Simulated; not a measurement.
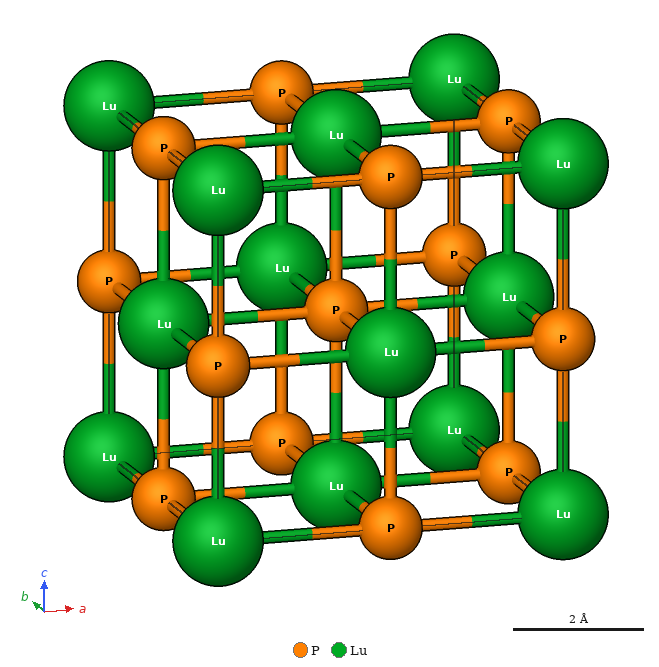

Ball-and-stick drawing of the structure, looking slightly off an axis. Lines trace the edges of the conventional unit cell. Cell: a = 5.57 Å, b = 5.57 Å, c = 5.57 Å, α = 90.00°, β = 90.00°, γ = 90.00°.

The geometry is that of a generated cell, made by putting these elements into a known structure type (the compound may or may not exist in this form), without relaxation. It went into a calculation with the program.

### State composition, symmetry and coordination.

The material is LuP. It belongs to space group Fm-3m (No. 225) and has a face-centred cubic lattice. Its structure type: rock salt (NaCl type). One cell contains 4 Lu, 4 P, 8 atoms in all. P bonds to six Lu in an octahedral arrangement at about 2.8 Å. The Lu atoms are each bonded to six P in an octahedral arrangement at about 2.8 Å. The bonds build a three-dimensional framework.

Level of theory and settings: DFT, PAW plane waves, PBE, spin-orbit, a 420 eV plane-wave basis, k-points about 0.20 Å⁻¹ apart, Fermi-Dirac smearing of 0.1 eV, no moments seeded, so the run stays non-magnetic, spinor wavefunctions.

### Is the electronic structure metallic or gapped?

No gap: in this calculation bands cross the Fermi level.

### Predict the Bader charges.

Lu +1.73 e; P -1.73 e.

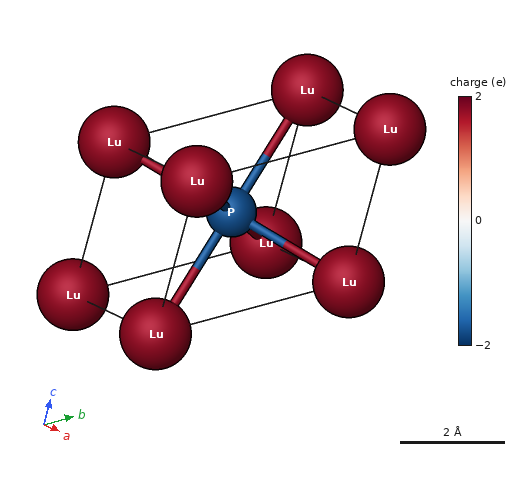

The atoms coloured by those charges. The run's cell of 2 atoms is drawn, so axes and origin can differ from the first picture.

### Is the structure in equilibrium?

No. All forces vanish to within 0.01 eV/Å. The pressure is -2.3 GPa, so the cell would contract.

The run behind this (2 atoms in its input) took 13 s on 2 threads (processor not recorded). The program was a development build.
